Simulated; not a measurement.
# CuO: what the fields show

Input file:

```
crystal:
  lattice:
    - [-1.4857249213, 1.4857249213, 2.0996941988]
    - [1.4857249213, -1.4857249213, 2.0996941988]
    - [1.4857249213, 1.4857249213, -2.0996941988]
  atoms:
    - { symbol: Cu, position: [0.5, 0.5, 0.0] }
    - { symbol: O, position: [0.0, 0.0, 0.0] }
basis:
  ecutwfc: 420
kpoints:
  mp_grid: { grid: [26, 26, 26] }
hamiltonian:
  xc: pbe
scf:
  occupations: { method: gaussian, width: 0.1 }
output:
  forces: true
  stress: true
  eigenvalues: true
  write_density: true
  write_potential: true
  elf: true
  volumetric_format: npy
relax:
  adjacent_minimum: "off"
  f_tol: 0.01
  max_steps: 30
  cell: { stress_tol: 0.1, fix: [volume] }
```

Launched as:

```sh
dft run input.yaml --threads 1 --pin off --max-ram 2560MiB --backend cpu --events-out ev --progress --plain --runs-dir out
```

Below, planes, directions and counts refer to the conventional cell (a = 4.20 Å, b = 4.20 Å, c = 4.20 Å, α = 90.00°, β = 90.00°, γ = 90.00°).

Space group Fm-3m; a structure generated by program, which may or may not match a known phase; changed on purpose from its base cell (volume × 0.97, shape and atoms relaxed); computed pressure about 6 GPa in this cell; computed without spin polarisation.

Method: DFT PBE, scalar-relativistic, plane waves, PAW.

Core electrons are frozen (PAW), and the valence fields are smoothed inside the atomic spheres.

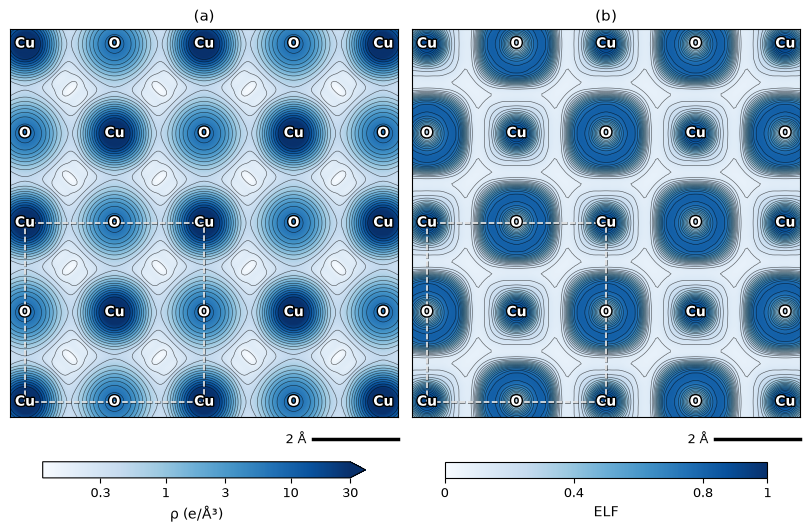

Figure 1. (a) valence charge density (pseudo); (b) ELF on the (100) plane of the conventional cell.

**Read the bonding off the picture.**

Atoms in the plane: Cu and O.
Cu–O (2.10 Å): ρ at the midpoint is about 0.45 e/Å³; the ELF peaks at about 0.80 in the valence shell of O, 0.6 Å from its nucleus, and is about 0.15 at the midpoint: no shared electron pair shows on this line.
Between the atoms the lowest density in this plane is 0.1 e/Å³.
The features right at Cu lie inside the PAW spheres, where the map follows smoothed inner orbitals and isn't to be read closely.

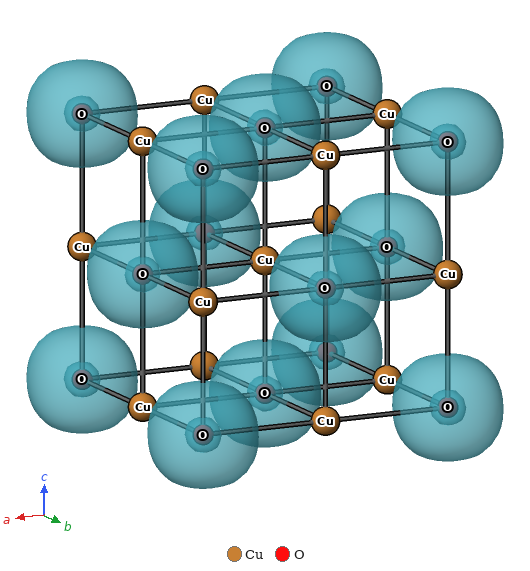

Figure 2. Isosurface of the electron localisation function at 0.6 (cyan), seen at an oblique angle. Only the valence region is drawn (cores and ρ < 0.01 e/Å³ removed). Sticks mark near contacts.

**Describe the localisation domains.**

The surface consists of four regions wrapped around O (the valence shell of each), counted in one cell of 8 atoms. Regions shared between cells count once.

**Does the calculation give a band gap?**

It has no gap at the Fermi level in this calculation; for some compounds with open d or f shells that is a failure of the functional, or of the magnetic order tried, and not a property.

Cost: the PBE fixed-volume relaxation behind this (2 atoms in its input) needed 61 s of wall time on one thread of Arm Neoverse V1, with a peak memory of 0.68 GiB. The host was shared with other jobs. The program was a development build.
